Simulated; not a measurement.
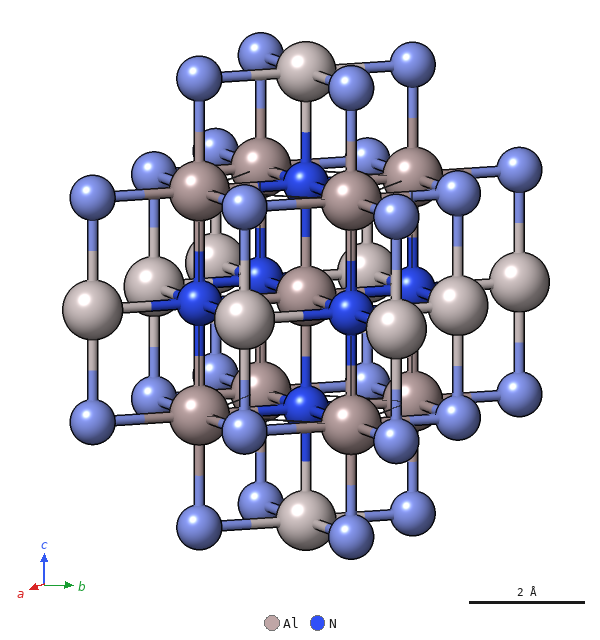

The figure gives a ball-and-stick picture of the atoms, viewed slightly off an axis. The frame is the conventional unit cell; atoms at its boundary are shown with their periodic copies. Bonds that leave the box are completed with the atoms at their other ends, in fainter colours.

AlN, space group I4/mmm (No. 139), a = 2.855 Å, b = 2.855 Å, c = 3.957 Å, α = 90.00°, β = 90.00°, γ = 90.00°. Starting structure: a structure type filled with these elements by a generator (whether the compound takes this form wasn't checked). The cell was then strained or its atoms displaced on purpose. It went into a calculation with the program.

This one geometry was computed with an electronic-structure code (DFT, plane waves, PAW) at three levels of theory: HSE06, r2SCAN and PBE. It was relaxed with r2SCAN and then strained.

### Which level gives the highest pressure at this volume, and what does that say about its equilibrium volume?

Highest: PBE (12.5 GPa), which points to the largest equilibrium volume. Lowest, with the smallest volume: HSE06 (4.5 GPa). Levels within 0.5 GPa of each other can't be told apart.

### How does the band gap change with the level of theory?

PBE: a gap of 4.70 eV, indirect; r2SCAN: a gap of 5.56 eV, indirect; HSE06: a gap of 6.11 eV, indirect.

### Collect the results in a table.

| level | cutoff (eV) | k-mesh of the run's cell | gap (eV) | pressure (GPa) |
| --- | --- | --- | --- | --- |
| HSE06 | 420 | 8×8×8 | 6.11 | 4.5 |
| r2SCAN | 500 | 10×10×10 | 5.56 | 6.0 |
| PBE | 420 | 10×10×10 | 4.70 | 12.5 |

Gaps are taken on the k-mesh, the band path or extra points of each run.

Wall time of the runs with 2 atoms in the input: PBE single point, 0.71 s on 2 threads; r2SCAN single point, 1.2 s on 2 threads; HSE06 single point, 23 s on one NVIDIA H100 GPU, with 2 threads. They ran on 2 threads of AMD EPYC 7R13 (Zen 3), plus one NVIDIA H100 GPU for one of the runs. Each time covers all that its run computed. The hosts were shared, and the program was a development build.
